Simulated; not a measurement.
System: NaIn.

```
In Na
1.0
     7.01443    0.00000    0.00000
     0.00000    7.01443    0.00000
     0.00000    0.00000    7.01443
In Na
8 8
Direct
  0.00000 0.00000 0.00000
  0.50000 0.50000 0.00000
  0.50000 0.00000 0.50000
  0.00000 0.50000 0.50000
  0.25000 0.25000 0.25000
  0.75000 0.75000 0.25000
  0.75000 0.25000 0.75000
  0.25000 0.75000 0.75000
  0.50000 0.00000 0.00000
  0.00000 0.50000 0.00000
  0.00000 0.00000 0.50000
  0.50000 0.50000 0.50000
  0.75000 0.25000 0.25000
  0.25000 0.75000 0.25000
  0.25000 0.25000 0.75000
  0.75000 0.75000 0.75000
```

Space group Fd-3m; built by placing these elements on a known structure type; computed pressure about 5 GPa in this cell.

Method: DFT, PAW plane waves, r2SCAN.

### Predict the valence pseudo-density and electron localisation function between the atoms.

In–In (3.04 Å): ρ at the midpoint is about 0.23 e/Å³; the ELF reaches about 0.50 near the midpoint.
Na–In (3.04 Å): the density is about 0.12 e/Å³ at the midpoint, with its minimum of 0.08 e/Å³ about 1.2 Å from Na; the ELF is about 0.35 at the midpoint.
Na–Na (3.04 Å): ρ at the midpoint is about 0.03 e/Å³; the ELF is about 0 at the midpoint: no localised pair shows between them.
Bader's partition of the density gives In −0.77 and Na +0.77 e.

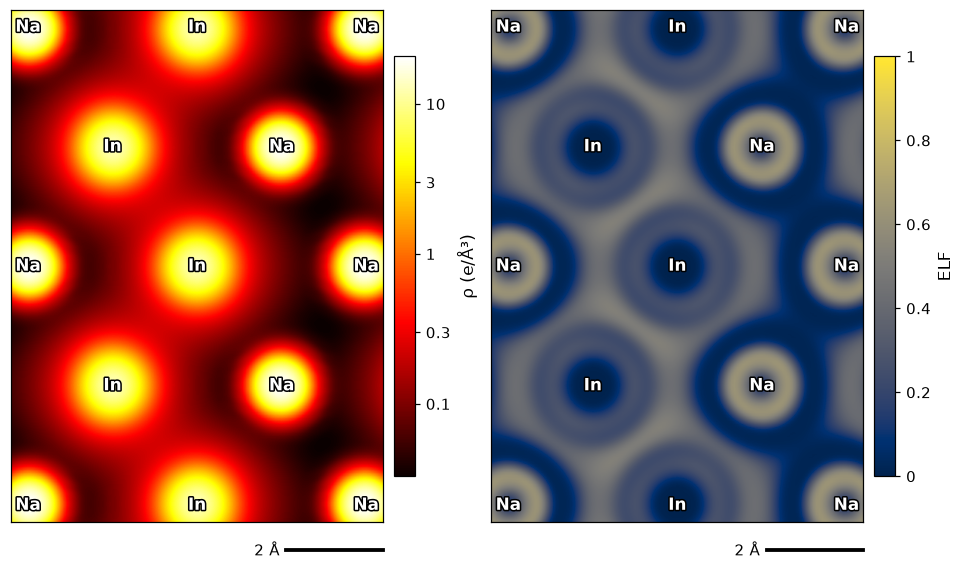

Computed valence pseudo-density and electron localisation function on the (101) plane of the conventional cell, in this order. 

The density is the valence pseudo-density of a PAW calculation; it isn't the true density close to the nuclei.

The run behind this (4 atoms in its input) took 23 s (wall time) on 2 threads (processor not recorded). The command was `dft run input.yaml --threads 2 --pin off --max-ram 2560MiB --backend cpu --events-out ev --progress --plain --runs-dir out`. The program was a development build.
